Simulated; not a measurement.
## Run report: Ga$_{4}$As$_{3}$P, single-point calculation

Ga$_{4}$As$_{3}$P (8 atoms in the cell), computed with DFT, PBE, plane waves, PAW, no spin polarisation.

The structure was built on a prototype by a generator; it need not be a known phase. The geometry comes from this level: r2SCAN. It belongs to a series of runs on one base structure; here: low cutoff and coarse mesh. Figures and captions count atoms from 1; the log counts them from 0 in places.

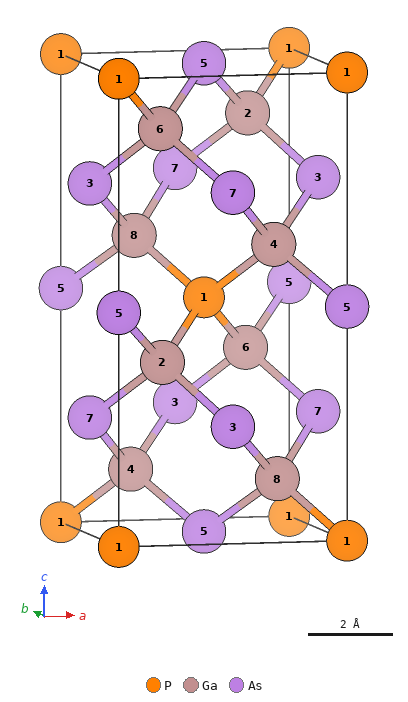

**Figure 1.** The structure (ball-and-stick view of the cell 2 times as large as that of the calculation, set on its symmetry axes, seen slightly off an axis; atoms are numbered from 1 in the order of the input). An atom can appear more than once, as a periodic image.

## Key numbers

| quantity | value |
| --- | --- |
| outcome | converged |
| space group (tolerance 0.01 Å) | I-42m (121) |
| electrons treated | 102 |
| free energy | −30453.9805 eV |
| Fermi energy | 8.277 eV |
| gap on the k-point mesh | 0.76 eV |
| pressure | 2.76 GPa |
| largest force (length of the vector) | 0.016 eV/Å |
| hardware | 2 threads of Arm Neoverse V2, 24 GiB of memory available, shared host |
| wall time | 2.5 s (CPU time 4.8 s) |
| peak memory | 0.37 GiB |

## Notes

Warnings of the run: the cutoff is below the recommended one. The mesh needn't hold the band edges, so the true gap of this method can differ. The k-point mesh may be coarse for a cell of this size, so the results may not be converged.

## Input file
```yaml
crystal:
  lattice:
    - [-2.8058871115, 2.8058871115, 5.6106343043]
    - [2.8058871115, -2.8058871115, 5.6106343043]
    - [2.8058871115, 2.8058871115, -5.6106343043]
  atoms:
    - { symbol: P, position: [0.0, 0.0, 0.0] }
    - { symbol: Ga, position: [0.633324787, 0.633324787, 0.5123560537] }
    - { symbol: As, position: [0.25, 0.75, 0.5] }
    - { symbol: Ga, position: [0.8790312668, 0.366675213, 0.0] }
    - { symbol: As, position: [0.5, 0.5, 0.0] }
    - { symbol: Ga, position: [0.1209687332, 0.1209687332, 0.4876439463] }
    - { symbol: As, position: [0.75, 0.25, 0.5] }
    - { symbol: Ga, position: [0.366675213, 0.8790312668, 0.0] }
kpoints:
  mp_grid: { grid: [2, 2, 2] }
  band_path:
    path:
      - [0.0, 0.0, 0.0]
      - [0.0, 0.0, 0.5]
      - [0.25, 0.25, 0.25]
      - [0.0, 0.5, 0.0]
      - [0.5, 0.5, -0.5]
      - [0.312525399, 0.687474601, -0.312525399]
      - [-0.312525399, 0.312525399, 0.312525399]
      - [-0.1250507979, 0.1250507979, 0.5]
      - [0.5, 0.5, -0.1250507979]
    npoints: 1
hamiltonian:
  xc: pbe
scf:
  occupations: { method: fermi_dirac, width: 0.02 }
  n_extra_bands: 6
output:
  forces: true
  stress: true
  eigenvalues: true
basis:
  ecutwfc: 260
```

Command:
```bash
dft run input.yaml --threads 2 --pin off --max-ram 3686MiB --backend cpu --events-out ev --progress --plain --runs-dir out
```

## Log
```
Warning: basis.ecutwfc = 260 eV is below the records' recommended 420 eV, and the density's cutoff is lower with it unless basis.ecutrho_ratio is high enough to keep the records' density cutoff: compare with a run at a higher cutoff
scf.n_extra_bands = 6 over 51 filled bands (N_el = 102.0): the run solves 57 bands
Engine: dft, aarch64-unknown-linux-gnu
Pseudopotentials: kind: paw
Pseudopotential: P, paw, valence charge 5, recommended cutoff 420 eV (normal), P.paw
Pseudopotential: Ga, paw, valence charge 13, recommended cutoff 420 eV (normal), Ga.paw
Pseudopotential: As, paw, valence charge 15, recommended cutoff 420 eV (normal), As.paw
Functional definition: PBE
  parameter kappa = 0.804
  parameter beta = 0.06672455060314922
  exchange = pbe_x(kappa = kappa, mu = beta*pi^2/3)
  correlation = pbe_c(beta = beta)
Crystal: 8 atoms, lattice volume = 176.690 Å³
Basis set: ecut = 260 eV, 1679 PW (Γ), exchange–correlation on 80×80×80 points (8 copies of the dense FFT grid, shifted against one another)
Bands: 57, of which v1, the nominal top of the filled ones, is band 51 counted from 1 (50 counted from 0)
Symmetry: 8 space group operations
Space group: I-42m (ITA 121), of the structure as read, at distance tolerance 5.6e-5 Å
k-points: 4 of 8
Non-local potential: P, projectors of the file, l = 0: 2, l = 1: 2, l = 2: 2
Non-local potential: Ga, projectors of the file, l = 0: 2, l = 1: 2, l = 2: 3, l = 3: 1
Non-local potential: As, projectors of the file, l = 0: 2, l = 1: 2, l = 2: 3, l = 3: 1
PAW form: soft (Blöchl's): semilocal exchange-correlation on the pseudo side does not see the compensation charge
PAW one-centre angular grid: P, 110 points (default); XC on 64 Gauss nodes
PAW one-centre angular grid: Ga, 590 points (default); XC on 64 Gauss nodes
PAW one-centre angular grid: As, 590 points (default); XC on 64 Gauss nodes
Initial density: superposition of atomic densities (neutral atoms: chi_scale 0, normalization atom), corrected by the library's trained network
Initial wavefunctions: pseudopotential atomic-orbital guess
Functional: x = pbe(κ = 0.804, μ = 0.2195149727645171), c = pbe(β = 0.06672455060314922)
SCF iter   1: F=—  HF=-30454.444963 eV  |F-HF|=—  |Δ(HF+E_count)|=         —  Δρ=4.34e-3  dr2=1.42e-2  ethr=1.77e-3  ⟨swp⟩=7.0  Hψ=821  notcnv=0
preconditioner: auto → Resta (q_TF=auto, 2.490 Å⁻¹)  ε∞=4.1  [insulator: Δε(μ)=0.762 eV  Ē_g=13.416 eV  σ=0.020 eV  W_gap=1.00  n_scr=36 (ndim 8)  ℏωp=23.7 eV  f_vac=0.068  D(μ)=0.00/eV (n_scr^D=0)  ε∞_Penn≈4.1]
SCF iter   2: F=—  HF=-30453.994775 eV  |F-HF|=—  |Δ(HF+E_count)|=   4.50e-1  Δρ=9.45e-3  dr2=8.41e-2  ethr=1.39e-5  ⟨swp⟩=3.0  Hψ=654  notcnv=0  defer=7
SCF iter   3: F=—  HF=-30453.988666 eV  |F-HF|=—  |Δ(HF+E_count)|=   6.11e-3  Δρ=4.14e-3  dr2=1.66e-2  ethr=1.39e-5  ⟨swp⟩=2.2  Hψ=443  notcnv=0  defer=7
SCF iter   4: F=—  HF=-30453.980790 eV  |F-HF|=—  |Δ(HF+E_count)|=   7.88e-3  Δρ=5.33e-4  dr2=4.86e-4  ethr=1.39e-5  ⟨swp⟩=2.0  Hψ=302  notcnv=0  defer=7
SCF iter   5: F=—  HF=-30453.980478 eV  |F-HF|=—  |Δ(HF+E_count)|=   3.11e-4  Δρ=2.04e-4  dr2=4.06e-5  ethr=4.76e-7  ⟨swp⟩=2.0  Hψ=425  notcnv=0  defer=7
SCF iter   6: F=—  HF=-30453.980539 eV  |F-HF|=—  |Δ(HF+E_count)|=   6.03e-5  Δρ=5.63e-5  dr2=6.24e-6  ethr=3.98e-8  ⟨swp⟩=2.2  Hψ=428  notcnv=0  defer=7
SCF iter   7: F=—  HF=-30453.980539 eV  |F-HF|=—  |Δ(HF+E_count)|=   6.99e-7  Δρ=1.08e-5  dr2=3.06e-7  ethr=6.12e-9  ⟨swp⟩=3.0  Hψ=388  notcnv=0  defer=7
SCF iter   8: F=-30453.980540 eV  HF=-30453.980540 eV  |F-HF|=4.26e-8  |Δ(HF+E_count)|=   2.96e-7  Δρ=3.37e-6  dr2=3.82e-8  ethr=9.80e-11  ⟨swp⟩=8.5  Hψ=855  notcnv=0
SCF 1 converged in 8 iterations: F = -30453.980540 eV  dr2 = 3.82e-8
  greatest PAW one-centre occupation: 0.999 electrons in one spin orbital (limit 2), on the As atom at site 2 (counted from 0), in its partial waves of l = 2
NSCF: frozen V_eff on 9 k-points
SCF converged after 8 iterations
Free energy (F): -30453.980540 eV
Harris-Foulkes:  -30453.980540 eV  (|F-HF|=4.26e-8)
Internal energy: -30453.980540 eV  (E = F + TS)
E sigma→0 (E₀):  -30453.980540 eV
Fermi energy:    8.277065 eV
--- Per-component energies (eV) ---
  E_band       = -1051.383940
  E_kinetic    = 845.511001
  E_local      = -14272.216561  (includes V_loc(G=0)·N_el)
  E_nonlocal   = -201.623984
  E_hartree    = 7111.918225
  E_xc         = -574.172729
  E_vxc        = -528.945516  (∫ρ·V_xc dr)
  E_paw        = -14104.860767  (= ΣΔE_a)
  E_vpaw       = -1117.871799  (= ΣTr[D̂ρ^β])
  E_aug_tail   = -0.074193  (compensation charges beyond the density's cutoff)
  E_ewald      = -9258.461533
  E_smearing   = -0.000000  (= −TS)
  E_closure    = -0.000000  (closes the sum)
  Σ components = -30453.980540   (vs F -30453.980540, Δ=0.00e0)
--- Forces (eV/Å), atoms counted from 1 ---
  atom   1  P      0.00000000     0.00000000     0.00000000
  atom   2  Ga    -0.01022702    -0.01022702     0.00644526
  atom   3  As     0.00000000     0.00000000     0.00000000
  atom   4  Ga     0.01022702    -0.01022702    -0.00644526
  atom   5  As    -0.00000000     0.00000000     0.00000000
  atom   6  Ga     0.01022702     0.01022702     0.00644526
  atom   7  As    -0.00000000     0.00000000     0.00000000
  atom   8  Ga    -0.01022702     0.01022702    -0.00644526
  max |Σ_I F_I| component: 1.91e-17 eV/Å
--- Stress (GPa, compression-positive) ---
        3.092329       0.000000       0.000000
        0.000000       3.092329      -0.000000
        0.000000       0.000000       2.088443
  P = ⅓ Tr σ = 2.7577 GPa (27.577 kbar)
--- Band table (eV) ---
  k-point 0: bands = ["-27.8118", "-27.7998", "-27.7974", "-27.7974", "-27.7944", "-27.7856", "-27.7792", "-27.7778", "-27.7776", "-27.7751", "-27.7751", "-27.7726", "-27.7726", "-27.7702", "-27.7671", "-7.7143", "-7.6562", "-7.6420", "-7.5812", "-7.5733", "-7.5733", "-7.5690", "-7.5690", "-7.5659", "-7.5607", "-7.5607", "-7.5504", "-7.5486", "-7.5429", "-7.5293", "-7.5293", "-7.5232", "-7.5151", "-7.5061", "-7.5061", "-4.7610", "-2.2591", "-2.2254", "-1.9577", "1.0709", "1.2650", "1.2650", "4.3293", "4.3293", "4.5166", "4.5497", "5.2147", "5.2147", "7.8863", "7.8863", "7.8880", "8.6453", "9.3803", "9.5553", "11.6366", "11.6366", "11.6751"]
  k-point 1: bands = ["-27.8003", "-27.7994", "-27.7909", "-27.7897", "-27.7849", "-27.7825", "-27.7817", "-27.7791", "-27.7736", "-27.7726", "-27.7696", "-27.7685", "-27.7682", "-27.7628", "-27.7600", "-7.6512", "-7.6460", "-7.6191", "-7.6141", "-7.5799", "-7.5769", "-7.5745", "-7.5737", "-7.5649", "-7.5638", "-7.5562", "-7.5509", "-7.5228", "-7.5185", "-7.5123", "-7.5112", "-7.5074", "-7.5036", "-7.4994", "-7.4991", "-3.1771", "-3.0927", "-3.0446", "-2.7905", "1.1967", "1.2982", "2.2196", "2.3571", "4.5100", "4.5229", "6.4527", "6.6003", "6.7413", "6.8040", "6.8370", "6.8964", "8.9936", "9.0287", "10.5951", "10.8250", "12.4126", "12.5019"]
  k-point 2: bands = ["-27.8049", "-27.8041", "-27.8000", "-27.7985", "-27.7901", "-27.7900", "-27.7884", "-27.7855", "-27.7840", "-27.7793", "-27.7780", "-27.7776", "-27.7775", "-27.7732", "-27.7730", "-7.6736", "-7.6640", "-7.6518", "-7.6460", "-7.5927", "-7.5869", "-7.5798", "-7.5794", "-7.5694", "-7.5671", "-7.5596", "-7.5595", "-7.5398", "-7.5383", "-7.5328", "-7.5286", "-7.5231", "-7.5214", "-7.5185", "-7.5146", "-3.6879", "-3.5826", "-2.5294", "-2.3540", "1.5085", "1.5779", "3.1730", "3.3425", "4.0699", "4.0726", "5.4288", "5.4572", "5.5875", "5.6571", "6.4774", "6.7111", "10.9120", "11.0056", "11.1759", "11.3124", "11.5124", "11.5918"]
  k-point 3: bands = ["-27.8149", "-27.8102", "-27.8102", "-27.8047", "-27.8025", "-27.7981", "-27.7981", "-27.7945", "-27.7943", "-27.7914", "-27.7894", "-27.7894", "-27.7894", "-27.7826", "-27.7762", "-7.7237", "-7.7162", "-7.6670", "-7.6629", "-7.5954", "-7.5954", "-7.5819", "-7.5819", "-7.5760", "-7.5752", "-7.5752", "-7.5728", "-7.5697", "-7.5697", "-7.5536", "-7.5496", "-7.5496", "-7.5453", "-7.5259", "-7.5216", "-3.8951", "-3.7660", "-2.2934", "-2.0877", "1.0723", "1.0723", "3.7827", "3.9237", "5.1793", "5.1793", "5.1844", "5.2737", "6.0893", "6.0893", "6.3172", "6.3172", "9.2631", "9.4656", "9.5691", "9.5691", "9.8023", "10.0389"]
```
